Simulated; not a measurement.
**Run report: Ir, single-point calculation**

System: Ir (Pm-3m, 1 atom in the cell).
Method: DFT, PBE, plane waves (420 eV) with PAW, scalar-relativistic, spin-polarised.

It belongs to a series of runs on one base structure; here: volume × 1.0.

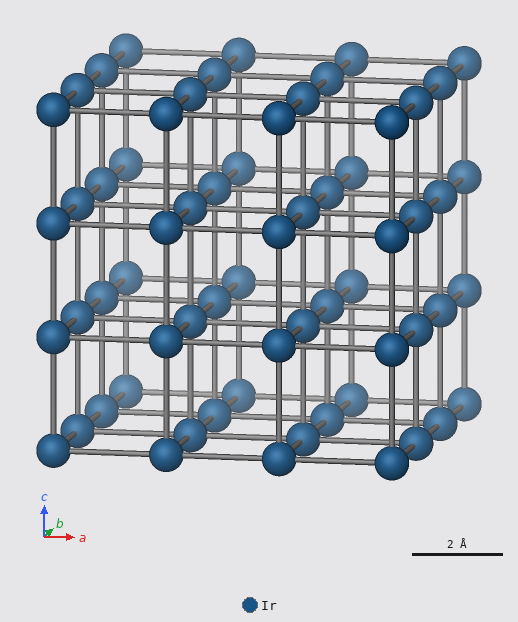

Figure 1. The structure (ball-and-stick view of the cell of the calculation, repeated 3 × 3 × 3, seen slightly off an axis).

## Key numbers

| quantity | value |
| --- | --- |
| outcome | converged |
| space group (tolerance 0.01 Å) | Pm-3m (221) |
| electrons treated | 17 |
| free energy | −11934.3214 eV |
| Fermi energy | 20.259 eV |
| net moment of the cell | 0.00 μB |
| integrated absolute moment | 0.00 μB |
| pressure | −0.50 GPa |
| hardware | 2 threads of Arm Neoverse V1, 24 GiB of memory available, shared host |
| wall time | 4.9 s (CPU time 9.4 s) |
| peak memory | 0.27 GiB |

The program warns: some starting moments were not kept. Spin–orbit coupling is left out, which matters for Ir.

## Input file
```yaml
crystal:
  lattice:
    - [2.5718086364, 0.0, 0.0]
    - [0.0, 2.5718086364, 0.0]
    - [0.0, 0.0, 2.5718086364]
  atoms:
    - { symbol: Ir, position: [0.0, 0.0, 0.0], spin: 1.0 }
hamiltonian:
  xc: pbe
  pseudopotentials:
    kind: paw
    paw:
      Ir: "pseudopotentials/Ir.paw"
basis:
  ecutwfc: 420
  fft_grid_basis: typed
kpoints:
  mp_grid: { grid: [14, 14, 14], shift: [0, 0, 0] }
magnetization:
  spin_polarized: true
scf:
  occupations: { method: fermi_dirac, width: 0.05 }
  lower_state_search: "off"
output:
  stress: true
  write_density: true
  write_potential: true
  elf: true
  volumetric_format: npy
```

Launched with:
```bash
dft run input.yaml --threads 2 --pin off --max-ram 6144MiB --backend cpu --events-out ev --progress --plain --runs-dir out
```

## The program's output
```
Engine: dft, aarch64-unknown-linux-gnu
Pseudopotentials: kind: paw
Pseudopotential: Ir, paw, valence charge 17, recommended cutoff 420 eV (normal), [file]
Functional definition: PBE
  parameter kappa = 0.804
  parameter beta = 0.06672455060314922
  exchange = pbe_x(kappa = kappa, mu = beta*pi^2/3)
  correlation = pbe_c(beta = beta)
Crystal: 1 atoms, lattice volume = 17.010 Å³
Basis set: ecut = 420 eV, 341 PW (Γ)
Bands: 13, of which v1, the nominal top of the filled ones, is band 9 counted from 1 (8 counted from 0)
Symmetry: 48 space group operations
Space group: Pm-3m (ITA 221), of the structure as read, at distance tolerance 2.6e-5 Å
Magnetic group: BNS 221.92 (UNI 1594), of the structure as read, at distance tolerance 2.6e-5 Å
k-points: 120 of 2744
Non-local potential: Ir, projectors of the file, l = 0: 3, l = 1: 2, l = 2: 2, l = 3: 1
PAW form: soft (Blöchl's): semilocal exchange-correlation on the pseudo side does not see the compensation charge
PAW one-centre angular grid: Ir, 590 points (default); XC on 64 Gauss nodes
Initial density: superposition of atomic densities (chi_scale 0.1, normalization cell)
Starting moments: Σ|m| = 1 μB on 1 of 1 site
Initial wavefunctions: pseudopotential atomic-orbital guess
Functional: x = pbe(κ = 0.804, μ = 0.2195149727645171), c = pbe(β = 0.06672455060314922)
iter 1 solved again at ethr=3.23e-4 eV; its pass at ethr=3.10e-3 eV (dr2=5.49e-2 eV) is discarded
SCF iter   1: F=—  HF=-11934.246884 eV  |F-HF|=—  |Δ(HF+E_count)|=         —  Δρ=4.64e-2 (↑4.64e-2 ↓3.37e-2)  dr2=5.50e-2  dr2_m=2.34e-1  M=0.394 μB ∫|m|=0.394 μB  β_m=0.30  ethr=3.23e-4  ⟨swp⟩=1.0  Hψ=20864  notcnv=0
preconditioner: auto → none  [metal: Δε(μ)=0.010 eV  Ē_g=12.669 eV  σ=0.050 eV  W_gap=0.05  n_scr=6 (ndim 8)  ℏωp=27.0 eV  f_vac=0.000  D(μ)=1.47/eV (n_scr^D=18)  sad-step TF]
SCF iter   2: F=—  HF=-11934.269929 eV  |F-HF|=—  |Δ(HF+E_count)|=   2.30e-2  Δρ=3.48e-2 (↑3.48e-2 ↓2.67e-2)  dr2=2.62e-2  dr2_m=1.38e-1  M=0.335 μB ∫|m|=0.335 μB  β_m=0.30  ethr=3.23e-4  ⟨swp⟩=1.6  Hψ=3612  notcnv=0
SCF iter   3: F=—  HF=-11934.283655 eV  |F-HF|=—  |Δ(HF+E_count)|=   1.37e-2  Δρ=2.37e-2 (↑2.27e-2 ↓2.37e-2)  dr2=9.34e-4  dr2_m=8.34e-2  M=0.283 μB ∫|m|=0.284 μB  β_m=0.30  ethr=1.54e-4  ⟨swp⟩=2.7  Hψ=5745  notcnv=0
SCF iter   4: F=—  HF=-11934.295851 eV  |F-HF|=—  |Δ(HF+E_count)|=   1.22e-2  Δρ=1.85e-2 (↑1.85e-2 ↓1.81e-2)  dr2=8.58e-5  dr2_m=5.21e-2  M=0.239 μB ∫|m|=0.240 μB  β_m=0.30  ethr=5.50e-6  ⟨swp⟩=1.6  Hψ=3757  notcnv=0
SCF iter   5: F=—  HF=-11934.303570 eV  |F-HF|=—  |Δ(HF+E_count)|=   7.72e-3  Δρ=1.47e-2 (↑1.46e-2 ↓1.47e-2)  dr2=5.13e-6  dr2_m=3.35e-2  M=0.200 μB ∫|m|=0.201 μB  β_m=0.30  ethr=5.04e-7  ⟨swp⟩=2.1  Hψ=4850  notcnv=0
SCF iter   6: F=—  HF=-11934.308794 eV  |F-HF|=—  |Δ(HF+E_count)|=   5.22e-3  Δρ=1.19e-2 (↑1.19e-2 ↓1.19e-2)  dr2=2.10e-6  dr2_m=2.20e-2  M=0.167 μB ∫|m|=0.168 μB  β_m=0.30  ethr=3.02e-8  ⟨swp⟩=2.0  Hψ=5223  notcnv=0
SCF iter   7: F=—  HF=-11934.312430 eV  |F-HF|=—  |Δ(HF+E_count)|=   3.64e-3  Δρ=9.75e-3 (↑9.69e-3 ↓9.75e-3)  dr2=1.18e-6  dr2_m=1.47e-2  M=0.138 μB ∫|m|=0.140 μB  β_m=0.30  ethr=1.23e-8  ⟨swp⟩=2.4  Hψ=5417  notcnv=0
SCF iter   8: F=—  HF=-11934.315002 eV  |F-HF|=—  |Δ(HF+E_count)|=   2.57e-3  Δρ=8.02e-3 (↑7.99e-3 ↓8.02e-3)  dr2=4.58e-7  dr2_m=9.99e-3  M=0.115 μB ∫|m|=0.116 μB  β_m=0.30  ethr=6.92e-9  ⟨swp⟩=3.0  Hψ=5859  notcnv=0
Mixer restart at iter 8: flushing history
spin-set hold released at iteration 8 (site moments contracting): the magnetisation degrees of freedom join the quasi-Newton model from the next iteration; the mixer history was flushed
SCF iter   9: F=—  HF=-11934.316836 eV  |F-HF|=—  |Δ(HF+E_count)|=   1.83e-3  Δρ=6.64e-3 (↑6.59e-3 ↓6.64e-3)  dr2=8.50e-7  dr2_m=6.83e-3  M=0.095 μB ∫|m|=0.097 μB  β_m=0.47  ethr=2.69e-9  ⟨swp⟩=3.1  Hψ=6229  notcnv=0
SCF iter  10: F=—  HF=-11934.320836 eV  |F-HF|=—  |Δ(HF+E_count)|=   4.00e-3  Δρ=2.00e-3 (↑2.00e-3 ↓1.99e-3)  dr2=2.89e-7  dr2_m=6.20e-4  M=0.030 μB ∫|m|=0.031 μB  β_m=0.81  ethr=2.69e-9  ⟨swp⟩=3.4  Hψ=7604  notcnv=0
SCF iter  11: F=—  HF=-11934.321358 eV  |F-HF|=—  |Δ(HF+E_count)|=   5.22e-4  Δρ=2.00e-4 (↑1.74e-4 ↓2.00e-4)  dr2=1.46e-6  dr2_m=5.14e-6  M=0.003 μB ∫|m|=0.003 μB  β_m=0.90  ethr=5.88e-10  ⟨swp⟩=11.1  Hψ=24336  notcnv=0
SCF iter  12: F=—  HF=-11934.321366 eV  |F-HF|=—  |Δ(HF+E_count)|=   7.87e-6  Δρ=8.96e-5 (↑8.96e-5 ↓5.04e-5)  dr2=3.35e-6  dr2_m=1.07e-7  M=0.000 μB ∫|m|=0.000 μB  β_m=0.68  ethr=1.70e-9  ⟨swp⟩=2.6  Hψ=5788  notcnv=0
iter 13 did not close the SCF: its close was put off for a magnetic moment that had not settled (scf_convergence_deferred on its scf_iter line)
SCF iter  13: F=-11934.321365 eV  HF=-11934.321365 eV  |F-HF|=3.33e-8  |Δ(HF+E_count)|=   1.08e-6  Δρ=1.46e-5 (↑1.30e-5 ↓1.46e-5)  dr2=2.09e-9  dr2_m=2.94e-8  M=0.000 μB ∫|m|=0.000 μB  β_m=0.84  ethr=5.88e-10  ⟨swp⟩=5.5  Hψ=16785  notcnv=0
iter 14 did not close the SCF: its close was put off for a magnetic moment that had not settled (scf_convergence_deferred on its scf_iter line)
SCF iter  14: F=-11934.321365 eV  HF=-11934.321365 eV  |F-HF|=2.20e-9  |Δ(HF+E_count)|=   4.73e-8  Δρ=4.29e-6 (↑3.90e-6 ↓4.29e-6)  dr2=7.44e-11  dr2_m=2.58e-9  M=-0.000 μB ∫|m|=0.000 μB  β_m=0.92  ethr=1.23e-11  ⟨swp⟩=4.1  Hψ=15306  notcnv=0
iter 15 did not close the SCF: its close was put off for a magnetic moment that had not settled (scf_convergence_deferred on its scf_iter line)
SCF iter  15: F=-11934.321365 eV  HF=-11934.321365 eV  |F-HF|=4.18e-11  |Δ(HF+E_count)|=   3.27e-9  Δρ=3.80e-7 (↑3.80e-7 ↓3.69e-7)  dr2=4.74e-13  dr2_m=2.15e-11  M=-0.000 μB ∫|m|=0.000 μB  β_m=0.96  ethr=1.00e-12  ⟨swp⟩=3.8  Hψ=13845  notcnv=0
SCF iter  16: F=-11934.321365 eV  HF=-11934.321365 eV  |F-HF|=3.64e-12  |Δ(HF+E_count)|=  4.73e-11  Δρ=3.51e-8 (↑3.40e-8 ↓3.51e-8)  dr2=1.11e-14  dr2_m=1.78e-13  M=-0.000 μB ∫|m|=0.000 μB  ethr=1.00e-12  ⟨swp⟩=3.8  Hψ=11792  notcnv=0
WARN: the starting moments were not kept: the SCF closed with an absolute magnetisation of 4.0e-7 μB, where they sum to 1 μB in size (1 site). That is at most 0.1 of that sum. Measured as dr2_m measures the in/out step, that magnetisation stands 2.5e-14 eV from none, at or under the dr2_threshold of 1.0e-7 eV: it is no larger than a step whose dr2_m would equal this threshold. The system may hold no moment; this SCF shows only that its start led to no more than that. To try another start: raise the starting moments (crystal.atoms[].spin, magnetization.per_species, magnetization.initial_magnetization, or on a non-collinear deck that types none of these the spinor_matrix: blocks that start its atoms; where the total moment is fixed, keep their sum and leave initial_magnetization as it is; typed ones take the place of any that the run laid by itself, positive ones on a crystal's lanthanoids without a Hubbard term where scf.initial_density.shell_occupations: [] is typed) or, if the notice of its spin-set hold's release reads "site moments contracting" or "site moments show no strong build", lengthen the hold (scf.mixing.spin_hold: { on: { confirm: 4 } }). Each may lead to a state that holds a moment. A second SCF, from the converged charge density, with the starting moments and any scf.initial_density.shell_occupations laid on it anew, would have followed, and was not run: the deck does not ask for one (magnetization.retry_lost_moments is false, the default). To let it run, set magnetization.retry_lost_moments: true and run the deck again, where that key's refused combinations let it; where memory then withholds it, that run's warning says so.
SCF 1 converged in 16 iterations: F = -11934.321365 eV  dr2 = 1.11e-14
  greatest PAW one-centre occupation: 1.000 electrons in one spin orbital (limit 2), on the Ir atom at site 0 (counted from 0), in its partial waves of l = 0
```

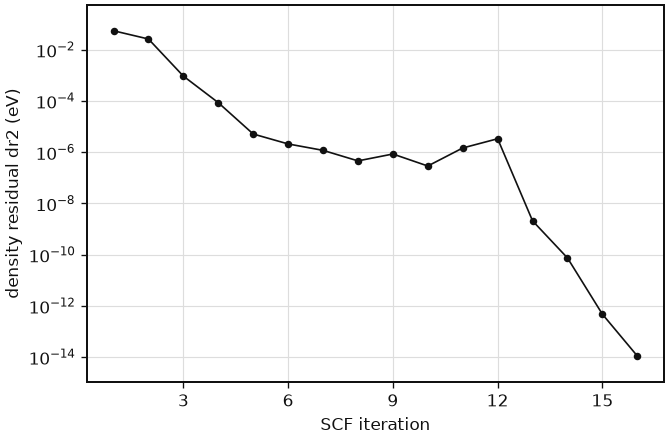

Figure 2. Convergence of the self-consistent field: density residual dr2 against the SCF iteration. The residual falls unevenly and jumps up by a factor of two or more 2 times on the way down.

```
SCF converged after 16 iterations
Magnetization: -0.0000 μB (8.5000 up, 8.5000 down)
Absolute magnetization: 0.0000 μB (∫|ρ↑−ρ↓|, with the PAW one-centre terms)
Spin contamination: 0.0000 ħ² per cell (⟨S²⟩ above its minimum at these occupations)
Per-site moments (μB) at R_I (Å): [(-1.5871837243463606e-7, 1.0608710625150002)]
Free energy (F): -11934.321365 eV
Harris-Foulkes:  -11934.321365 eV  (|F-HF|=3.64e-12)
Internal energy: -11934.310623 eV  (E = F + TS)
E sigma→0 (E₀):  -11934.315994 eV
Entropy (-TS):   -0.010742 eV (-10.742 meV/atom)
Fermi energy:    20.259482 eV
--- Per-component energies (eV) ---
  E_band       = -163.130577
  E_kinetic    = 621.549691
  E_local      = -1360.300585  (includes V_loc(G=0)·N_el)
  E_nonlocal   = 74.460341
  E_hartree    = 516.013664
  E_xc         = -266.623283
  E_vxc        = -298.263438  (∫ρ·V_xc dr)
  E_paw        = -9223.865212  (= ΣΔE_a)
  E_vpaw       = -232.603979  (= ΣTr[D̂ρ^β])
  E_aug_tail   = 0.000067  (compensation charges beyond the density's cutoff)
  E_ewald      = -2295.545307
  E_smearing   = -0.010742  (= −TS)
  E_closure    = 0.000000  (closes the sum)
  Σ components = -11934.321365   (vs F -11934.321365, Δ=0.00e0)
--- Stress (GPa, compression-positive) ---
       -0.496459       0.000000       0.000000
        0.000000      -0.496459       0.000000
       -0.000000       0.000000      -0.496459
  P = ⅓ Tr σ = -0.4965 GPa (-4.965 kbar)
--- Band table (eV; the first three rows and the last of 240) ---
  k-point 0 ↑: bands = ["-71.9060", "-28.4430", "-28.4430", "-28.4430", "11.1751", "14.3323", "14.3323", "21.5409", "21.5409", "21.5409", "35.5564", "35.5564", "35.5564"]
  k-point 1 ↑: bands = ["-71.9037", "-28.4802", "-28.4400", "-28.4400", "11.3327", "14.3650", "14.4843", "21.3673", "21.3673", "21.5541", "34.5801", "35.8517", "35.8517"]
  k-point 2 ↑: bands = ["-71.8973", "-28.5835", "-28.4315", "-28.4315", "11.7649", "14.4579", "14.9505", "20.9110", "20.9110", "21.5913", "32.6503", "36.6593", "36.6593"]
  k-point 119 ↓: bands = ["-71.7703", "-29.0021", "-29.0021", "-29.0021", "15.1395", "15.1395", "15.1395", "23.7755", "23.7755", "29.3557", "30.9045", "30.9045", "30.9045"]
```

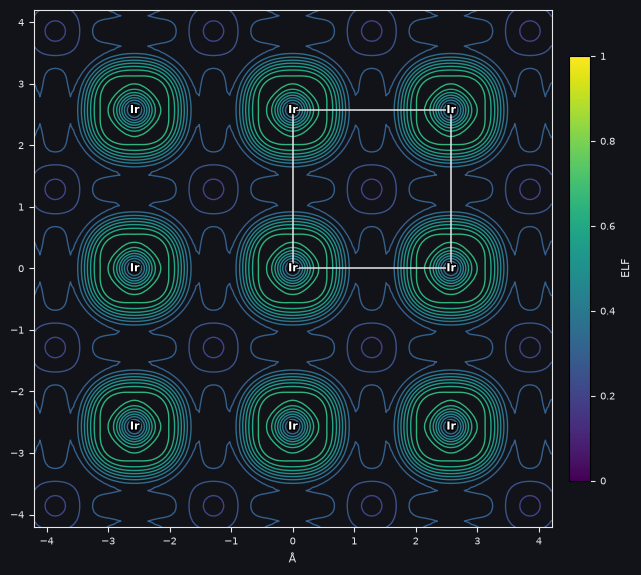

Figure 3. Electron localisation function on the (001) plane of the conventional cell. Atoms in the plane: Ir. Ir–Ir (2.57 Å): the ELF is about 0.35 at the midpoint (nearly free electrons, as in a simple metal). The strong features right at Ir lie inside the PAW spheres (semicore, d or f shells) and say nothing about bonding. The fields are those of the smooth PAW valence density.

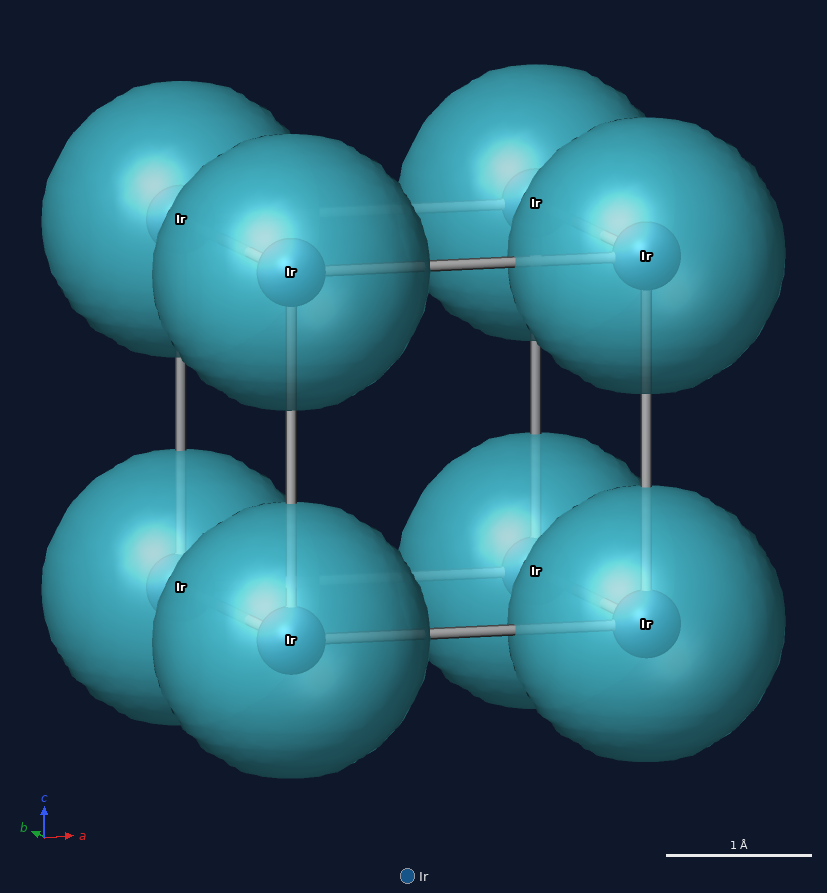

Figure 4. Isosurface of the valence electron density at 1 e/Å³ (cyan), seen slightly off an axis. Sticks mark near contacts. The outline is the cell set on symmetry axes. At this value the density breaks into separate islands; it holds about 70 % of the electrons treated as valence (semicore included). It is pinched off along the Ir–Ir (2.57 Å) contacts. On the grid the lowest density along these lines, outside the cores, is 0.56 e/Å³ (Ir–Ir, 2.57 Å).
